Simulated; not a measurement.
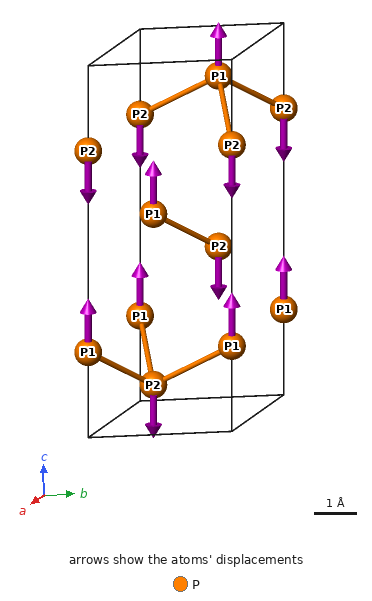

Normal modes of crystalline P (a generated structure), space group R-3m (No. 166), at the zone centre. The optical levels lie at 263 (×2), 372 cm⁻¹. One mode is drawn. The purple arrows are the displacements of the atoms (eigenvector over the root of the mass), of arbitrary overall length and sign. A ball-and-stick model of the conventional cell (3 times the calculation's cell), seen slightly off an axis. Lengths and directions refer to the drawn axes.

Computed with DFT PBE, scalar-relativistic, plane waves, PAW. (plane-wave cutoff 420 eV; k-point mesh 20 × 20 × 18; occupations fermi dirac; smearing width 0.15 eV; no spin polarisation)

The frequencies depend somewhat on the k-mesh and the smearing.

To which level does it belong?

The level at 372 cm⁻¹. This is the A₁g mode, the highest optical level, Raman-active by symmetry. All motion is along c; atoms of one kind move against one another, with no net shift of their sublattice.

The PBE phonon run behind this took 2.6 min on one thread of Arm Neoverse V1, with a peak memory of 1.7 GiB. Launch command: `dft run input.yaml --threads 1 --pin off --max-ram 2560MiB --backend cpu --events-out ev --progress --plain --runs-dir out`. The host was shared with other jobs. The program was a development build.
